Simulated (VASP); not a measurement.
System: InP, space group F-43m (No. 216), 2 atoms in the cell, zincblende type.

```xyz
2
Lattice="0.0000 2.9538 2.9538 2.9538 0.0000 2.9538 2.9538 2.9538 0.0000" Properties=species:S:1:pos:R:3 pbc="T T T"
In    0.0000    0.0000    0.0000
P     1.4769    1.4769    1.4769
```

VASP; G0W0 on PBE, plane waves, PAW, 4×4×4 k mesh, 400 eV cutoff.

What do the quasiparticle corrections do to the gap?

The gap on the mesh goes from 0.56 eV in PBE to 1.06 eV, an opening of 0.50 eV. The valence top moves by −0.45 eV and the conduction bottom by +0.05 eV. A rigid shift fails: within 3 eV of the edges the corrections spread by 0.1 eV among the filled and 0.3 eV among the empty levels.

These values hold for 153 empty bands and a screening cutoff of 120 eV on this mesh, not for the basis limit.

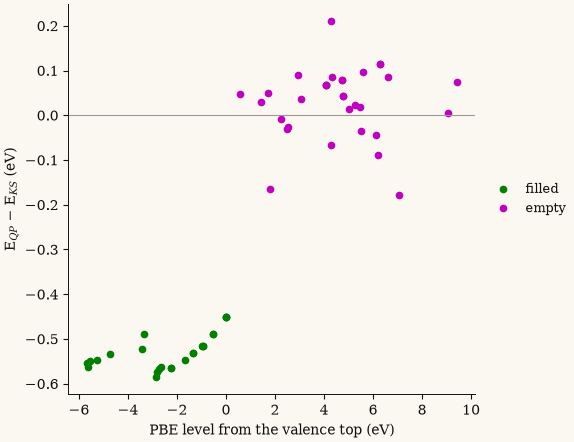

Quasiparticle corrections against the Kohn-Sham levels, at the k points for which they were computed.
